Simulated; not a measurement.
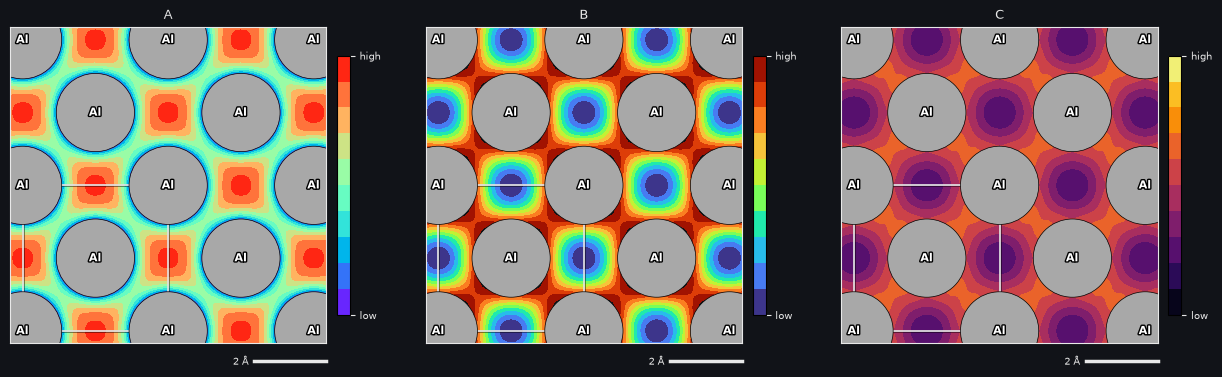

Al: 3 fields on the (010) plane of the conventional cell, with unlabelled colour scales. Grey discs cover the atomic cores.

Space group Fm-3m (the run itself found I4/mmm); a structure generated by program, which may or may not match a known phase; computed without spin polarisation.

Theory: DFT PBEsol, scalar-relativistic, plane waves, PAW.

### The panels show electron localisation function, electrostatic potential energy of an electron and valence pseudo-density in some order. Assign them.

Panel A: electrostatic potential energy of an electron (low next to the atoms, rising into the space between them). Panel B: valence pseudo-density. Panel C: electron localisation function. From the grid: Al–Al (2.86 Å): ρ at the midpoint is about 0.2 e/Å³; the ELF peaks at about 0.65 between the atoms.

The PBEsol single point behind this took 30 s (wall time) on one thread of Arm Neoverse V1, with a peak memory of 0.56 GiB. The host was shared, so the time is rough. The program was a development build.
